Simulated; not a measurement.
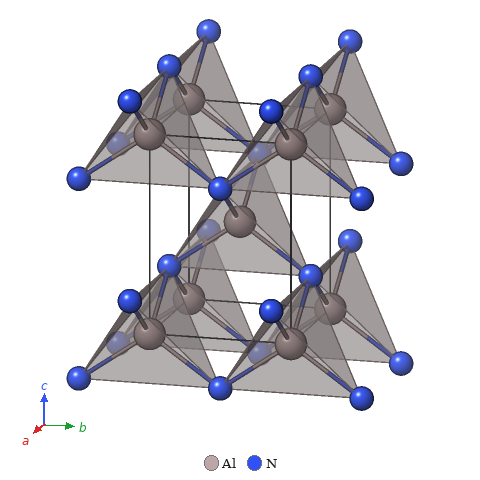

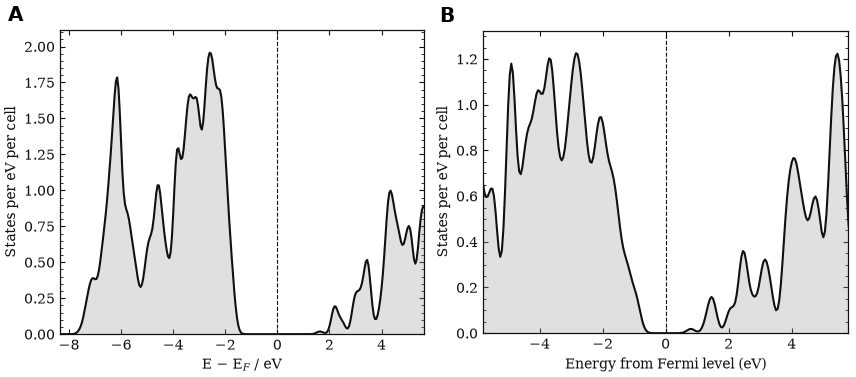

The first picture shows a structure, the second two computed total densities of states of different materials (energies from the Fermi level, put mid-gap where there is a gap; curves built from the levels of the k mesh are broadened by Gaussians of 0.3 to 0.4 eV). The structure was calculated with DFT, PBE, plane waves, PAW, no spin polarisation.

Q: Which plot belongs to the structure shown?

A: A. The structure is AlN, space group Imm2 (No. 44), 2 atoms in the cell, zincblende type, shear (xy) strain +1.5%, and the calculation gives a gap of 3.3 eV. The other plot: B is SiC, space group R3m, 2 atoms in the cell, zincblende type, epitaxial (111) strain −1.8% (r2SCAN, gap 1.6 eV).

Wall time of the runs with 2 atoms in the input: PBE single point, 1.3 s; r2SCAN single point, 1.8 s. They ran on 4 threads (processor not recorded). This isn't a like-for-like benchmark. The program was a development build.
